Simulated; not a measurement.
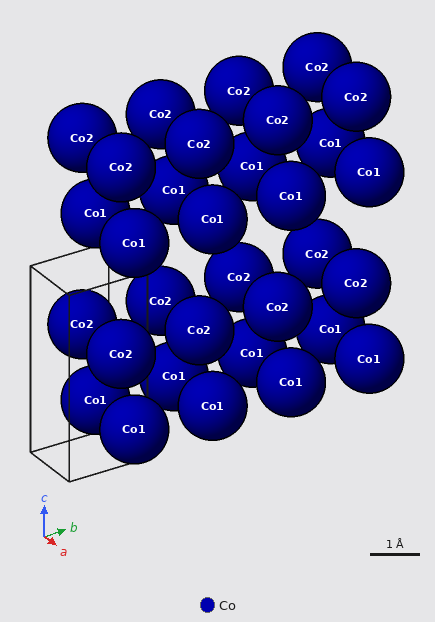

*The starting structure (spheres-only view of the cell of the calculation, repeated 2 × 4 × 2, seen slightly off an axis; atoms are numbered from 1 in the order of the input).*

**Co: geometry relaxation (part 1 of 2)**

The run: geometry relaxation of Co (P6₃/mmc, 2 atoms in the cell). Method and program: DFT, PBE, PAW with the program's default frozen-core files, scalar-relativistic, spin-polarised.

The structure was built on a prototype by a generator; it need not be a known phase. Its volume is 0.97 times that of the source entry. It belongs to a series of runs on one base structure; here: hcp relaxed under pressure, PAW files. Figures and captions count atoms from 1; the log counts them from 0 in places.

### Output
```
Engine: dft, x86_64-unknown-linux-gnu
Pseudopotentials: kind: paw
Pseudopotential: Co, paw, valence charge 17, recommended cutoff 420 eV (normal), Co.paw
Functional definition: PBE
  parameter kappa = 0.804
  parameter beta = 0.06672455060314922
  exchange = pbe_x(kappa = kappa, mu = beta*pi^2/3)
  correlation = pbe_c(beta = beta)
Crystal: 2 atoms, lattice volume = 21.116 Å³
Basis set: ecut = 420 eV, 391 PW (Γ), exchange–correlation on 36×36×54 points (8 copies of the dense FFT grid, shifted against one another)
Bands: 23, of which v1, the nominal top of the filled ones, is band 17 counted from 1 (16 counted from 0)
Symmetry: 24 space group operations
Space group: P63/mmc (ITA 194), of the structure as read, at distance tolerance 2.8e-5 Å
Magnetic group: BNS 194.263 (UNI 1493), of the structure as read, at distance tolerance 2.8e-5 Å
k-points: 222 of 3240
Non-local potential: Co, projectors of the file, l = 0: 3, l = 1: 2, l = 2: 3, l = 3: 1
PAW form: soft (Blöchl's): semilocal exchange-correlation on the pseudo side does not see the compensation charge
PAW one-centre angular grid: Co, 590 points (default); XC on 64 Gauss nodes
Initial density: superposition of atomic densities (chi_scale 0.1, normalization cell)
Starting moments: Σ|m| = 3.4 μB on 2 of 2 sites
Initial wavefunctions: pseudopotential atomic-orbital guess
Functional: x = pbe(κ = 0.804, μ = 0.2195149727645171), c = pbe(β = 0.06672455060314922)
SCF iter   1: F=—  HF=-10251.665391 eV  |F-HF|=—  |Δ(HF+E_count)|=         —  Δρ=1.04e-1 (↑4.15e-2 ↓1.04e-1)  dr2=2.55e0  dr2_m=1.94e-1  M=3.218 μB ∫|m|=3.345 μB  β_m=0.30  ethr=3.10e-3  ⟨swp⟩=4.8  Hψ=37352  notcnv=0
Mixer restart at iter 1: flushing history
preconditioner: auto → none  [metal: Δε(μ)=0.005 eV  Ē_g=9.308 eV  σ=0.100 eV  W_gap=0.01  n_scr=8 (ndim 8)  ℏωp=34.3 eV  f_vac=0.000  D(μ)=2.07/eV (n_scr^D=22)  sad-step TF]
SCF iter   2: F=—  HF=-10250.872486 eV  |F-HF|=—  |Δ(HF+E_count)|=   7.93e-1  Δρ=4.55e-2 (↑1.92e-2 ↓4.55e-2)  dr2=1.71e-1  dr2_m=1.85e-1  M=3.265 μB ∫|m|=3.433 μB  β_m=0.37  ethr=3.10e-3  ⟨swp⟩=2.6  Hψ=19396  notcnv=0  defer=50
SCF iter   3: F=—  HF=-10251.542228 eV  |F-HF|=—  |Δ(HF+E_count)|=         —  Δρ=3.02e-2 (↑3.02e-2 ↓1.75e-2)  dr2=1.52e-2  dr2_m=1.06e-1  M=3.296 μB ∫|m|=3.517 μB  β_m=0.37  ethr=5.02e-4  ⟨swp⟩=2.1  Hψ=13570  notcnv=0  defer=50
Mixer restart at iter 3: flushing history
SCF iter   4: F=—  HF=-10251.911218 eV  |F-HF|=—  |Δ(HF+E_count)|=   3.69e-1  Δρ=1.88e-2 (↑1.88e-2 ↓8.79e-3)  dr2=1.04e-2  dr2_m=3.60e-2  M=3.257 μB ∫|m|=3.504 μB  β_m=0.62  ethr=4.47e-5  ⟨swp⟩=2.5  Hψ=19664  notcnv=0  defer=50
SCF iter   5: F=—  HF=-10252.293614 eV  |F-HF|=—  |Δ(HF+E_count)|=   3.82e-1  Δρ=4.09e-3 (↑4.09e-3 ↓3.59e-3)  dr2=8.32e-3  dr2_m=3.29e-4  M=3.190 μB ∫|m|=3.487 μB  β_m=0.81  ethr=3.06e-5  ⟨swp⟩=2.0  Hψ=20873  notcnv=0  defer=50
SCF iter   6: F=—  HF=-10252.332646 eV  |F-HF|=—  |Δ(HF+E_count)|=   3.90e-2  Δρ=1.16e-2 (↑1.16e-2 ↓9.09e-3)  dr2=4.75e-2  dr2_m=2.99e-4  M=3.161 μB ∫|m|=3.478 μB  β_m=0.53  ethr=2.45e-5  ⟨swp⟩=2.0  Hψ=21555  notcnv=0  defer=52  recentre
SCF iter   7: F=—  HF=-10252.320023 eV  |F-HF|=—  |Δ(HF+E_count)|=   1.26e-2  Δρ=1.34e-3 (↑1.01e-3 ↓1.34e-3)  dr2=7.04e-4  dr2_m=3.57e-5  M=3.171 μB ∫|m|=3.482 μB  β_m=0.67  ethr=2.45e-5  ⟨swp⟩=2.0  Hψ=22574  notcnv=0  defer=66
SCF iter   8: F=—  HF=-10252.321351 eV  |F-HF|=—  |Δ(HF+E_count)|=   1.33e-3  Δρ=4.94e-4 (↑3.98e-4 ↓4.94e-4)  dr2=9.56e-5  dr2_m=3.28e-6  M=3.168 μB ∫|m|=3.481 μB  β_m=0.83  ethr=2.07e-6  ⟨swp⟩=2.1  Hψ=13794  notcnv=0  defer=66
SCF iter   9: F=—  HF=-10252.321497 eV  |F-HF|=—  |Δ(HF+E_count)|=   1.46e-4  Δρ=2.59e-5 (↑1.76e-5 ↓2.59e-5)  dr2=2.48e-7  dr2_m=1.88e-8  M=3.166 μB ∫|m|=3.480 μB  β_m=0.85  ethr=2.81e-7  ⟨swp⟩=2.2  Hψ=15164  notcnv=0  defer=67
SCF iter  10: F=—  HF=-10252.321498 eV  |F-HF|=—  |Δ(HF+E_count)|=   6.85e-7  Δρ=8.82e-6 (↑8.82e-6 ↓7.60e-6)  dr2=1.63e-8  dr2_m=3.43e-10  M=3.166 μB ∫|m|=3.480 μB  β_m=0.92  ethr=7.28e-10  ⟨swp⟩=2.0  Hψ=17441  notcnv=0  defer=67
SCF iter  11: F=-10252.321498 eV  HF=-10252.321498 eV  |F-HF|=1.18e-10  |Δ(HF+E_count)|=   1.20e-9  Δρ=1.05e-6 (↑1.05e-6 ↓1.01e-6)  dr2=1.97e-10  dr2_m=1.52e-11  M=3.166 μB ∫|m|=3.480 μB  ethr=4.80e-11  ⟨swp⟩=5.0  Hψ=54609  notcnv=0
SCF 1 converged in 11 iterations: F = -10252.321498 eV  dr2 = 1.97e-10
  greatest PAW one-centre occupation: 1.001 electrons in one spin orbital (limit 2), on the Co atom at site 1 (counted from 0), in its partial waves of l = 1
relax step   1: F+E_penalty+E_count = -10252.32149777 eV  Δ(F+E_penalty+E_count) = +0.000e0 eV  max|allowed force component| = 4.626e-18 eV/Å  Δτ_max = 0.0000 Å  P = +6.514 GPa  Ω = 21.116 Å³  (11 SCF iters, dr2 threshold 1.00e-7 eV, accepted)
Initial density: handed on by an earlier stage of this run
Starting moments: Σ|m| = 3.4 μB on 2 of 2 sites; this step starts from the density that it was given
Initial wavefunctions: those handed on with the density
iter 1 solved again at ethr=2.08e-10 eV; its pass at ethr=3.10e-3 eV (dr2=7.06e-8 eV) is discarded
SCF iter   1: F=—  HF=-10252.321533 eV  |F-HF|=—  |Δ(HF+E_count)|=         —  Δρ=2.69e-5 (↑1.07e-5 ↓2.69e-5)  dr2=1.35e-7  dr2_m=3.80e-8  M=3.166 μB ∫|m|=3.480 μB  β_m=0.65  ethr=2.08e-10  ⟨swp⟩=3.2  Hψ=55441  notcnv=0
preconditioner: auto → none  [metal: Δε(μ)=0.003 eV  Ē_g=9.723 eV  σ=0.100 eV  W_gap=0.01  n_scr=2 (ndim 8)  ℏωp=34.3 eV  f_vac=0.000  D(μ)=1.71/eV (n_scr^D=22)]
SCF iter   2: F=—  HF=-10252.321533 eV  |F-HF|=—  |Δ(HF+E_count)|=   7.47e-9  Δρ=1.44e-5 (↑1.44e-5 ↓1.02e-5)  dr2=4.08e-8  dr2_m=1.09e-8  M=3.166 μB ∫|m|=3.480 μB  β_m=0.54  ethr=2.08e-10  ⟨swp⟩=2.6  Hψ=17650  notcnv=0
SCF iter   3: F=-10252.321533 eV  HF=-10252.321533 eV  |F-HF|=1.88e-8  |Δ(HF+E_count)|=   5.78e-9  Δρ=9.59e-6 (↑6.16e-6 ↓9.59e-6)  dr2=2.12e-8  dr2_m=2.11e-9  M=3.166 μB ∫|m|=3.480 μB  ethr=1.20e-10  ⟨swp⟩=5.0  Hψ=57706  notcnv=0
SCF 2 converged in 3 iterations: F = -10252.321533 eV  dr2 = 2.12e-8
relax step   2: F+E_penalty+E_count = -10252.32153253 eV  Δ(F+E_penalty+E_count) = -3.476e-5 eV  max|allowed force component| = 2.082e-17 eV/Å  Δτ_max = 0.0000 Å  P = +6.505 GPa  Ω = 21.116 Å³  energy of the carried Pulay correction = -8.143e-7 eV  (3 SCF iters, dr2 threshold 4.48e-8 eV, accepted)
iter 1 solved again at ethr=3.55e-10 eV; its pass at ethr=3.10e-3 eV (dr2=1.21e-7 eV) is discarded
SCF iter   1: F=—  HF=-10252.321536 eV  |F-HF|=—  |Δ(HF+E_count)|=         —  Δρ=3.93e-5 (↑1.73e-5 ↓3.93e-5)  dr2=2.35e-7  dr2_m=1.01e-7  M=3.165 μB ∫|m|=3.480 μB  β_m=0.65  ethr=3.55e-10  ⟨swp⟩=3.2  Hψ=55421  notcnv=0
SCF iter   2: F=—  HF=-10252.321536 eV  |F-HF|=—  |Δ(HF+E_count)|=   4.10e-8  Δρ=1.57e-5 (↑1.57e-5 ↓1.49e-5)  dr2=3.79e-8  dr2_m=2.65e-8  M=3.165 μB ∫|m|=3.480 μB  β_m=0.63  ethr=3.55e-10  ⟨swp⟩=2.0  Hψ=14464  notcnv=0
SCF iter   3: F=—  HF=-10252.321536 eV  |F-HF|=—  |Δ(HF+E_count)|=   3.89e-8  Δρ=1.37e-5 (↑1.36e-5 ↓1.37e-5)  dr2=7.33e-8  dr2_m=1.61e-9  M=3.165 μB ∫|m|=3.480 μB  β_m=0.50  ethr=1.11e-10  ⟨swp⟩=2.0  Hψ=18116  notcnv=0
SCF iter   4: F=—  HF=-10252.321536 eV  |F-HF|=—  |Δ(HF+E_count)|=   2.11e-8  Δρ=2.98e-6 (↑1.78e-6 ↓2.98e-6)  dr2=7.30e-10  dr2_m=6.57e-10  M=3.165 μB ∫|m|=3.480 μB  β_m=0.73  ethr=1.11e-10  ⟨swp⟩=2.2  Hψ=17244  notcnv=0
SCF iter   5: F=-10252.321536 eV  HF=-10252.321536 eV  |F-HF|=5.28e-11  |Δ(HF+E_count)|=  4.71e-10  Δρ=4.55e-7 (↑3.02e-7 ↓4.55e-7)  dr2=7.07e-11  dr2_m=2.68e-12  M=3.165 μB ∫|m|=3.480 μB  ethr=2.15e-12  ⟨swp⟩=4.0  Hψ=50183  notcnv=0
SCF 3 converged in 5 iterations: F = -10252.321536 eV  dr2 = 7.07e-11
relax step   3: F+E_penalty+E_count = -10252.32153613 eV  Δ(F+E_penalty+E_count) = -3.606e-6 eV  max|allowed force component| = 6.592e-17 eV/Å  Δτ_max = 0.0000 Å  P = +6.502 GPa  Ω = 21.116 Å³  energy of the carried Pulay correction = -7.634e-7 eV  (5 SCF iters, dr2 threshold 1.56e-8 eV, accepted)
Initial wavefunctions: pseudopotential atomic-orbital guess (no wavefunctions were taken with the density)
iter 1 solved again at ethr=4.32e-9 eV; its pass at ethr=3.10e-3 eV (dr2=1.47e-6 eV) is discarded
SCF iter   1: F=—  HF=-10252.321538 eV  |F-HF|=—  |Δ(HF+E_count)|=         —  Δρ=1.12e-6 (↑1.12e-6 ↓6.65e-7)  dr2=8.93e-11  dr2_m=3.85e-11  M=3.165 μB ∫|m|=3.480 μB  β_m=0.65  ethr=4.32e-9  ⟨swp⟩=3.9  Hψ=71362  notcnv=0
preconditioner: auto → none  [metal: Δε(μ)=0.004 eV  Ē_g=9.723 eV  σ=0.100 eV  W_gap=0.01  n_scr=2 (ndim 8)  ℏωp=34.3 eV  f_vac=0.000  D(μ)=1.71/eV (n_scr^D=22)]
SCF iter   2: F=—  HF=-10252.321538 eV  |F-HF|=—  |Δ(HF+E_count)|=   1.78e-8  Δρ=5.43e-7 (↑5.43e-7 ↓2.48e-7)  dr2=3.20e-11  dr2_m=1.20e-11  M=3.165 μB ∫|m|=3.480 μB  β_m=0.57  ethr=1.00e-12  ⟨swp⟩=2.8  Hψ=20397  notcnv=0
SCF iter   3: F=—  HF=-10252.321538 eV  |F-HF|=—  |Δ(HF+E_count)|=  1.09e-11  Δρ=2.68e-7 (↑2.68e-7 ↓2.58e-7)  dr2=2.56e-11  dr2_m=2.75e-12  M=3.165 μB ∫|m|=3.480 μB  β_m=0.51  ethr=1.00e-12  ⟨swp⟩=1.8  Hψ=13043  notcnv=0
SCF iter   4: F=—  HF=-10252.321538 eV  |F-HF|=—  |Δ(HF+E_count)|=  7.28e-12  Δρ=1.07e-7 (↑5.47e-8 ↓1.07e-7)  dr2=5.77e-13  dr2_m=1.13e-12  M=3.165 μB ∫|m|=3.480 μB  β_m=0.73  ethr=1.00e-12  ⟨swp⟩=1.0  Hψ=10212  notcnv=0
SCF iter   5: F=-10252.321538 eV  HF=-10252.321538 eV  |F-HF|=0.00e0  |Δ(HF+E_count)|=  1.27e-11  Δρ=1.10e-7 (↑3.32e-8 ↓1.10e-7)  dr2=2.57e-12  dr2_m=3.44e-13  M=3.165 μB ∫|m|=3.480 μB  ethr=1.00e-12  ⟨swp⟩=3.1  Hψ=37493  notcnv=0
SCF 4 converged in 5 iterations: F = -10252.321538 eV  dr2 = 2.57e-12
relax step   4: F+E_penalty+E_count = -10252.32153825 eV  Δ(F+E_penalty+E_count) = -2.118e-6 eV  max|allowed force component| = 7.401e-17 eV/Å  Δτ_max = 0.0000 Å  P = +6.502 GPa  Ω = 21.116 Å³  stress off target by 2.36e-3 GPa  SCF on the basis re-selected at this cell (its energy is not comparable with the rows above)  (5 SCF iters)
```

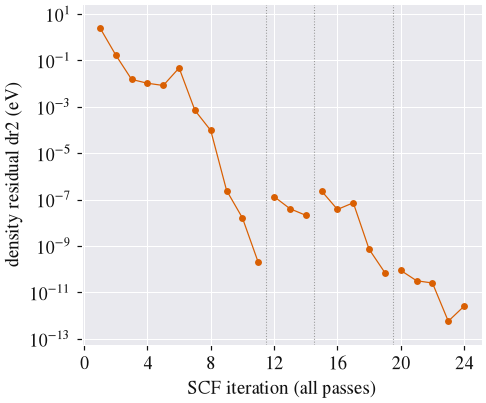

*Convergence of the self-consistent field: density residual dr2 against the SCF iteration. The dotted lines part the SCF passes of the relaxation: geometry steps, rejected trials and re-solves on a re-selected basis.*

The passes take 11, 3, 5 and 5 iterations.

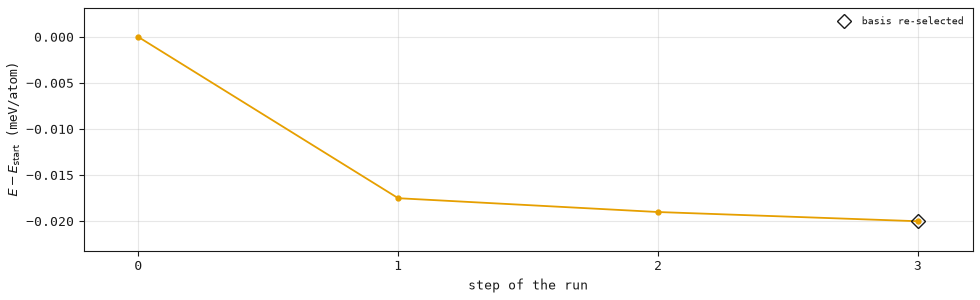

*Progress of the relaxation, step by step (the first geometry is step 0 here and step 1 in the log).*

The energy falls by next to nothing (0.0 meV per atom) in 2 geometry steps. All forces vanish by symmetry, so only the cell relaxes. The pressure goes from 6.51 to 6.50 GPa. No atom moves by more than 0.005 Å relative to the cell. The space group stays P6_3/mmc (No. 194). A last SCF at the same geometry on a re-selected plane-wave basis shifts the energy by next to nothing (0.0 meV per atom). (Atoms are counted from 1 in the order of the input.)

```
basis re-selected at this cell: Δ(F+E_penalty+E_count) = -2.118e-6 eV, ΔP = -0.000 GPa vs the last step (what re-selecting the basis moved, of the pressure what is left beyond the Pulay correction that the steps carried, after the strain that the cell walked since its last selection, with what the two solves' SCF thresholds leave and, on support functions, any second-order correction that the steps lacked; it is no measure of the basis error at this ecutwfc). This SCF's stress stands 2.36e-3 GPa from its target on what of the cell is left free (relax.cell.stress_tol is 3.00e-2 GPa) and its largest allowed force component is 7.40e-17 eV/Å (relax.f_tol is 5.00e-3 eV/Å): within both
SCF converged after 5 iterations
Magnetization: 3.1654 μB (18.5827 up, 15.4173 down)
Absolute magnetization: 3.4815 μB (∫|ρ↑−ρ↓|, with the PAW one-centre terms)
Spin contamination: 0.0528 ħ² per cell (⟨S²⟩ above its minimum at these occupations)
Per-site moments (μB) at R_I (Å): [(1.6554258442865226, 1.012848539118707), (1.655425844286522, 1.012848539118707)]
Free energy (F): -10252.321538 eV
Harris-Foulkes:  -10252.321538 eV  (|F-HF|=0.00e0)
Internal energy: -10252.263319 eV  (E = F + TS)
E sigma→0 (E₀):  -10252.292429 eV
Entropy (-TS):   -0.058219 eV (-29.110 meV/atom)
Fermi energy:    19.314899 eV
--- Per-component energies (eV) ---
  E_band       = -467.925254
  E_kinetic    = 909.071636
  E_local      = -5587.012907  (includes V_loc(G=0)·N_el)
  E_nonlocal   = 908.120644
  E_hartree    = 2345.270718
  E_xc         = -318.660287
  E_vxc        = -411.261308  (∫ρ·V_xc dr)
  E_paw        = -3030.450474  (= ΣΔE_a)
  E_vpaw       = -977.384763  (= ΣTr[D̂ρ^β])
  E_aug_tail   = 0.000163  (compensation charges beyond the density's cutoff)
  E_ewald      = -5478.602813
  E_smearing   = -0.058219  (= −TS)
  E_closure    = -0.000000  (closes the sum)
  Σ components = -10252.321538   (vs F -10252.321538, Δ=0.00e0)
--- Forces (eV/Å), atoms counted from 1 ---
  atom   1  Co    -0.00000000     0.00000000     0.00000000
  atom   2  Co     0.00000000    -0.00000000    -0.00000000
  max |Σ_I F_I| component: 0.00e0 eV/Å
--- Stress (GPa, compression-positive) ---
        6.502363       0.000000       0.000000
        0.000000       6.502363      -0.000000
        0.000000       0.000000       6.499955
  P = ⅓ Tr σ = 6.5016 GPa (65.016 kbar)
--- Band table (eV; the first three rows and the last of 444) ---
```

The run behind this (2 atoms in its input) needed 23 s of wall time on 2 threads of Intel Xeon Platinum 8488C (Sapphire Rapids), with a peak memory of 0.49 GiB. Launch command: `dft run input.yaml --threads 2 --pin off --max-ram 7168MiB --backend cpu --events-out ev --progress --plain --runs-dir out`. The host was shared, and the program was a development build.
